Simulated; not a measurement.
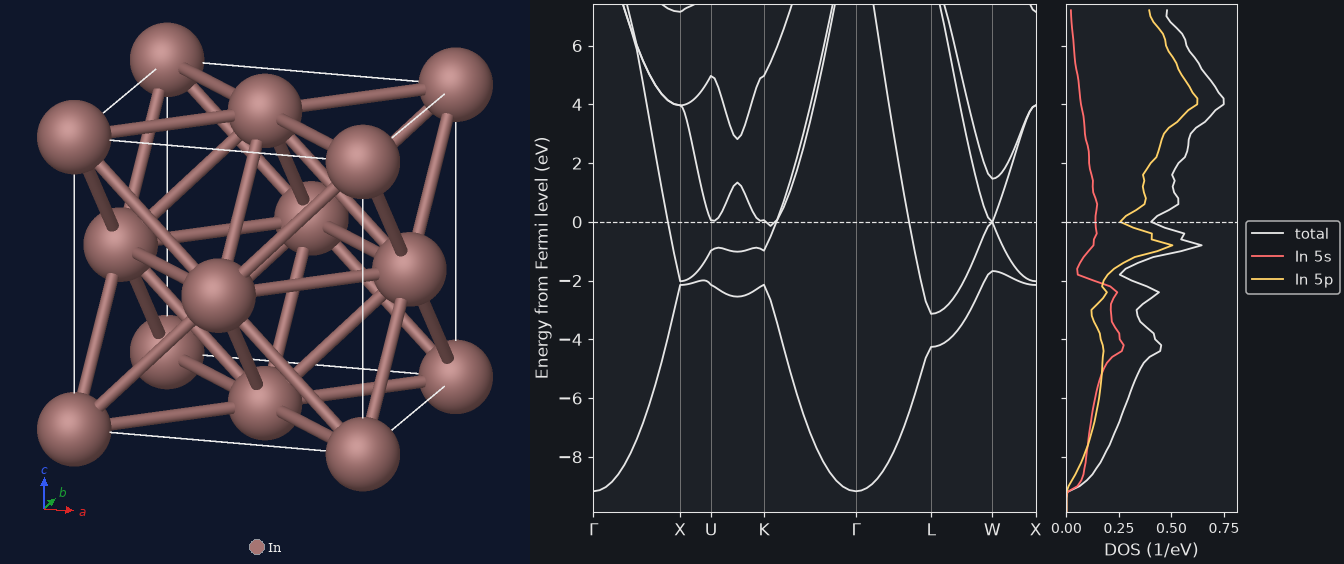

Band structure and density of states, beside the structure. Energies are counted from the Fermi level. The path runs straight from each named point to the next. The partial curves are projected on Löwdin-orthogonalised atomic shells.

Calculation on In, space group Fm-3m, 1 atom in the cell.

DFT, PBE, PAW with the program's default frozen-core files, scalar-relativistic, no spin polarisation, 15×15×15 k mesh, Fermi-Dirac smearing of 0.05 eV.

> Is there a gap at the Fermi level?

A metal: 2 bands cross the Fermi level along this path.

The run behind this needed 6.4 s of wall time on one thread of Arm Neoverse V1. The host was shared with other jobs. The program was a development build.
